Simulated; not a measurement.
```cif
data_structure
_symmetry_space_group_name_H-M 'P 1'
_symmetry_Int_Tables_number 1
_cell_length_a 4.0594
_cell_length_b 4.0594
_cell_length_c 17.2150
_cell_angle_alpha 90.000
_cell_angle_beta 90.000
_cell_angle_gamma 90.000
_cell_volume 283.68
loop_
_atom_site_label
_atom_site_type_symbol
_atom_site_fract_x
_atom_site_fract_y
_atom_site_fract_z
_atom_site_occupancy
Al1 Al 0.00000 0.00000 0.00000 1
Al2 Al 0.50000 0.50000 0.50000 1
Ga1 Ga 0.50000 0.50000 0.16656 1
Ga2 Ga 0.00000 0.00000 0.66656 1
Ga3 Ga 0.00000 0.00000 0.33344 1
Ga4 Ga 0.50000 0.50000 0.83344 1
As1 As 0.50000 0.00000 0.25000 1
As2 As 0.00000 0.50000 0.75000 1
As3 As 0.00000 0.50000 0.41725 1
As4 As 0.50000 0.00000 0.91725 1
As5 As 0.00000 0.50000 0.08275 1
As6 As 0.50000 0.00000 0.58275 1
```

Space group I-4m2; a structure generated by program, which may or may not match a known phase.

Method: DFT PBE, scalar-relativistic, plane waves, PAW.

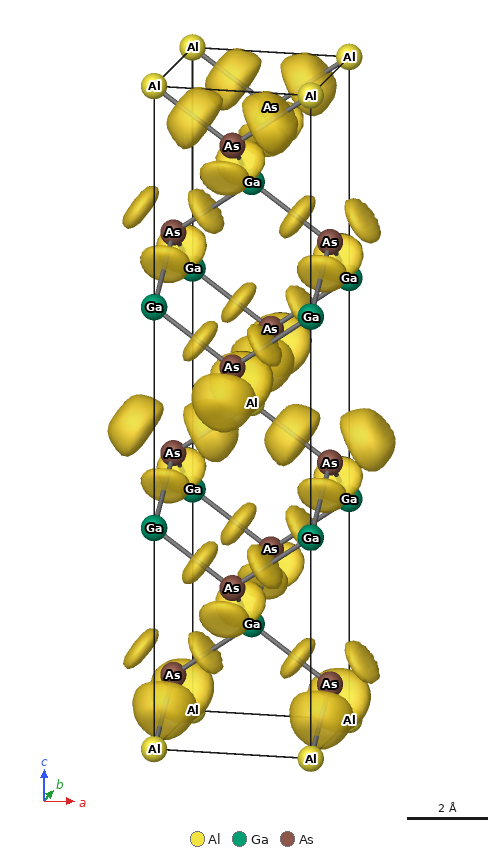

AlGa₂As₃. Isosurface of the ELF at 0.7 (yellow), seen slightly off an axis. Core shells and regions of very low density are left out. Sticks mark near contacts.

Core electrons are frozen (PAW), and the valence fields are smoothed inside the atomic spheres.

**Identify the bonds, lone pairs and shells in this picture.**

The ELF exceeds this value in eight regions between bonded Al–As atoms (shared pairs) and 16 regions between bonded As–Ga atoms (shared pairs), counted in one cell of 12 atoms. Any copies at cell faces, edges or corners count once.

Values along some short contacts:
Al–As (2.48 Å): the ELF peaks at about 0.95 between the atoms; a shared electron pair. Ga–As (2.49 Å): the ELF peaks at about 0.80 between the atoms; a covalent bond.

**Does the calculation give a band gap?**

It is gapped, with a Kohn–Sham gap of 0.64 eV on the k-point mesh (the band edges may lie off the mesh, which would make the gap smaller).

Run time: the PBE single point behind this (6 atoms in its input) took 3.1 min on one thread of Intel Xeon 6975P-C (Granite Rapids), with a peak memory of 1.4 GiB. Command: `dft run input.yaml --threads 1 --pin off --max-ram 2560MiB --backend cpu --events-out ev --progress --plain --runs-dir out`. The host was shared with other jobs. The program was a development build.
